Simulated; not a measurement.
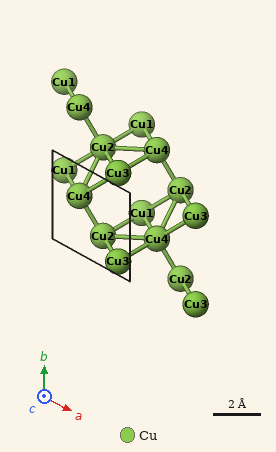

Crystalline Cu (built on the alpha-gallium_64 type) (coarse preliminary run), before the relaxation. The picture is a ball-and-stick view of the cell of the calculation, repeated 2 × 2 × 1 with one cell outlined, seen along the c axis.

Case: alpha-gallium type (Cmce, No. 64).

The calculation used an electronic-structure code, DFT PBEsol, scalar-relativistic, plane waves, PAW.

Input
```yaml
crystal:
  lattice:
    - [1.9225321094, -3.2583353959, 0.0]
    - [1.9225321094, 3.2583353959, 0.0]
    - [0.0, 0.0, 3.8501788098]
  atoms:
    - { symbol: Cu, position: [0.1525, 0.8475, 0.0785] }
    - { symbol: Cu, position: [0.6525, 0.3475, 0.4215] }
    - { symbol: Cu, position: [0.8475, 0.1525, 0.9215] }
    - { symbol: Cu, position: [0.3475, 0.6525, 0.5785] }
basis:
  ecutwfc: 420
kpoints:
  mp_grid: { grid: [6, 6, 4] }
hamiltonian:
  xc: pbesol
scf:
  occupations: { method: gaussian, width: 0.1 }
  lower_state_search: "off"
output:
  forces: true
  stress: true
  eigenvalues: true
relax:
  adjacent_minimum: "off"
  f_tol: 0.04
  max_steps: 70
  cell: { stress_tol: 0.4 }
```

> What does the optimiser find from here?

The energy falls by 501 meV per atom in 19 accepted moves (24 points after the start). Largest force component: 1.4 eV/Å at the start, 0.0018 eV/Å at the end. Pressure: 22.92 GPa at the start and 0.04 GPa at the end. The line search rejected the trial steps at points 16, 22 of the run, counted from 0. The SCF was repeated 3 times at an unchanged geometry on a basis and grid sized afresh for the cell, which shifted the energy by 51.8 meV per atom at most. The largest moves relative to the cell, 0.27 Å, are those of Cu1, Cu2, Cu3 and Cu4. Cu4 goes roughly along [1 −1 −3]. The volume changes by −1.3 %, with a = b 3.783 → 4.964 Å (+31.2 %), c 3.850 → 2.501 Å (−35.1 %), γ 118.9° → 129.4°. Near-neighbour distances that change, for instance: Cu1–Cu1 3.850 → 2.501 Å, Cu1–Cu2 3.177 → 2.462 Å, Cu1–Cu3 2.383 → 2.997 Å, Cu1–Cu3 (another image) 2.077 → 2.372 Å. New near contacts form: Cu1–Cu2 (3.18 → 2.46 Å), Cu3–Cu4 (3.18 → 2.46 Å). Among the angles between lasting bonds that change: Cu4–Cu1–Cu4 113.1° → 61.1°, Cu3–Cu1–Cu4 106.5° → 149.4°, Cu2–Cu1–Cu4 61.8° → 75.0°. The space group (tolerance 0.01 Å) goes from Cmce (No. 64) to Fmmm (No. 69).

The structure at the end:

```
CELL_PARAMETERS angstrom
2.12177 -4.48818 0.00000
2.12177 4.48818 0.00000
0.00000 0.00000 2.50068
ATOMIC_POSITIONS crystal
Cu 0.13211 0.86789 0.99986
Cu 0.63211 0.36789 0.50014
Cu 0.86789 0.13211 0.00014
Cu 0.36789 0.63211 0.49986
```

The end point in the same view:

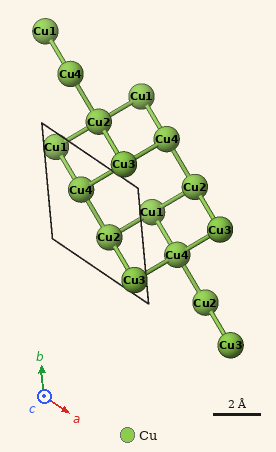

Limits of the set-up: the k-point mesh may be coarse for a cell with partly filled bands.

The PBEsol cell relaxation behind this (4 atoms in its input) took 2.4 min (wall time) on one thread (processor not recorded). The program was a development build.
